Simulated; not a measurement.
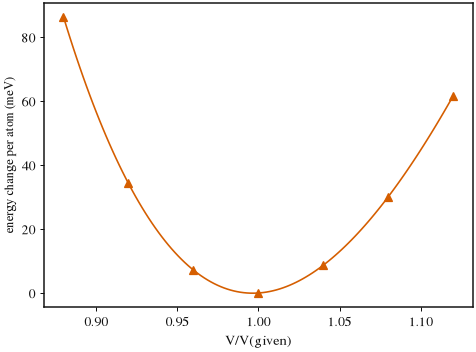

Plotted: energy change per atom against V/V(given).

How it was computed, with an electronic-structure code: plane-wave DFT, scalar-relativistic PAW made under PBE with cores redone for the functional, no dispersion; the given relaxed cell is scaled uniformly, energy at zero smearing counts from the unscaled cell, pressure at the given Fermi-Dirac smearing is positive in compression. Level: revPBE, no spin polarisation.

### For which of these solids was it computed?
A. Re, P6_3/mmc (No. 194), 15.1 Å³/atom
B. Yb, P6_3/mmc (No. 194), 38.0 Å³/atom
C. Bi, P6_3/mmc (No. 194), 32.3 Å³/atom

C, Bi: energy change per atom from 0.00 meV to 86.33 meV, V0 32.16 Å³/atom, B0 49.9 GPa. The others give: Re, energy change per atom from 0 meV to 303 meV, V0 15.06 Å³/atom, B0 356 GPa; Yb, energy change per atom from 0.00 meV to 29.60 meV, V0 37.79 Å³/atom, B0 15.7 GPa.

Timing: 21 timed runs behind this (revPBE equation of state) took 2 to 6.2 s of wall time each (median 3.4 s), on 2 threads of Intel Xeon 6975P-C (Granite Rapids) or Intel Xeon Platinum 8488C (Sapphire Rapids), where recorded. Some shared hosts; development build.
